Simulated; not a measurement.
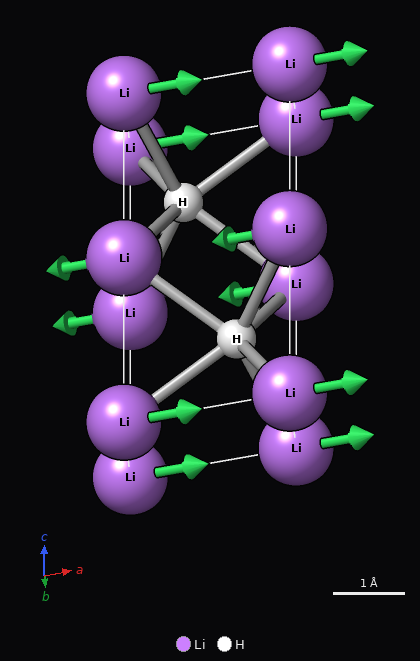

One vibrational mode of crystalline LiH (a generated structure) at the zone centre. Displacements are drawn as green arrows; their common scale and sign are arbitrary. Style: ball-and-stick. Shown: the cell of the calculation, from a free direction.

All numbers below come from an electronic-structure code, DFT PBE, scalar-relativistic, plane waves, PAW.

The input:
```yaml
crystal:
  lattice:
    - [2.7811396963, 0.0, 0.0]
    - [-1.3905698481, 2.4085376285, 0.0]
    - [0.0, 0.0, 4.884297695]
  atoms:
    - { symbol: Li, position: [0.0, 0.0, 0.0] }
    - { symbol: Li, position: [0.0, 0.0, 0.5] }
    - { symbol: H, position: [0.6666666667, 0.3333333333, 0.25] }
    - { symbol: H, position: [0.3333333333, 0.6666666667, 0.75] }
basis:
  ecutwfc: 420
kpoints:
  mp_grid: { grid: [12, 12, 6] }
hamiltonian:
  xc: pbe
scf:
  occupations: { method: fixed }
output:
  eigenvalues: true
phonons:
  method: dfpt
  dielectric: true
  rigid_motions: translations
  eigenvectors: true
  qmesh: [3, 3, 2]
  temperatures: { t_max: 1000, t_step: 100 }
  qpath:
    path:
      - [[0.0, 0.0, 0.0], [0.5, 0.0, 0.0], [0.33333333, 0.33333333, 0.0], [0.0, 0.0, 0.0], [0.0, 0.0, 0.5], [0.5, 0.0, 0.5], [0.33333333, 0.33333333, 0.5], [0.0, 0.0, 0.5]]
      - [[0.5, 0.0, 0.5], [0.5, 0.0, 0.0]]
      - [[0.33333333, 0.33333333, 0.5], [0.33333333, 0.33333333, 0.0]]
    npoints: 8
```

Command:
```bash
dft run input.yaml --threads 1 --pin off --max-ram 2048MiB --backend cpu --events-out ev --progress --plain --runs-dir out
```

Frequencies are those without the non-analytic (LO–TO) term.

What mode is this, and where does it lie in the spectrum?

Answer. This is the E₂u mode (doubly degenerate; one member of the set is drawn) at 115 cm⁻¹, the lowest optical level, silent by symmetry (neither infrared- nor Raman-active). The H atoms stay at rest; atoms of one kind move against one another, with no net shift of their sublattice.

Run time: the PBE phonon run behind this took 83 s (wall time) on one thread of Intel Xeon 6975P-C (Granite Rapids), with a peak memory of 0.66 GiB. The host was shared with other jobs. The program was a development build.
